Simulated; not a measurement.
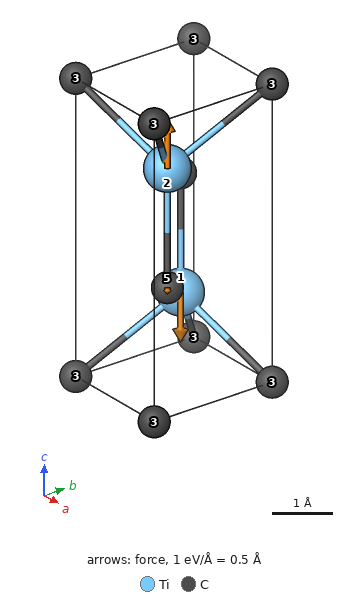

Starting geometry of solid Ti2C3 (built on the A-type sesquioxide_164 type) (coarse preliminary run) with the computed forces as orange arrows. Style: ball-and-stick. Shown: the cell of the calculation, slightly off an axis.

Case: A-type sesquioxide type (P-3m1, No. 164).

These are results of DFT r2SCAN, scalar-relativistic, plane waves, PAW, not measurements. Set-up: plane-wave cutoff 500 eV; k-point mesh 6 × 6 × 4; occupations gaussian; smearing width 0.1 eV; no spin polarisation; cell and atoms relaxed; force threshold 0.04 eV/Å; at most 70 steps.

> What follows when this structure is relaxed?

It isn't relaxed: the largest force vector, on Ti atoms, is 1.79 eV/Å. The final displacements follow the starting forces only in part (cosine between the two patterns 0.34). Over 11 accepted moves (14 points after the start) the energy falls by 910 meV per atom. Largest force component: 1.8 eV/Å at the start, 0.0027 eV/Å at the end. The pressure goes from 8.67 to −0.02 GPa. The line search rejected the trial step at point 7 of the run, counted from 0. At 2 points the geometry stayed and the basis and grid were re-selected for the new cell (energy shift of 1.3 meV per atom at most each time). The largest moves relative to the cell, 0.66 Å, are those of C atoms. By element the largest moves are C 0.66 Å, Ti 0.35 Å. The drawn cell changes as follows: a = b 3.349 → 2.872 Å (−14.2 %), c 5.211 → 6.330 Å (+21.5 %); the volume changes by −10.7 %. Among the contacts that change: C–C 2.454 → 1.738 Å, Ti–Ti 3.349 → 2.872 Å, C–Ti 2.017 → 2.375 Å, Ti–Ti 3.203 → 2.923 Å. Bond angles that change, for instance: Ti–C–Ti 112.3° → 74.4°, Ti–C–Ti 106.5° → 135.7°, Ti–C–Ti 87.4° → 91.0°. The space group stays P-3m1 (No. 164). Cost: 110 s on 1 thread of Intel(R) Xeon(R) Platinum 8259CL CPU @ 2.50GHz (Skylake/Cascade Lake) (shared host), peak memory 0.53 GiB.
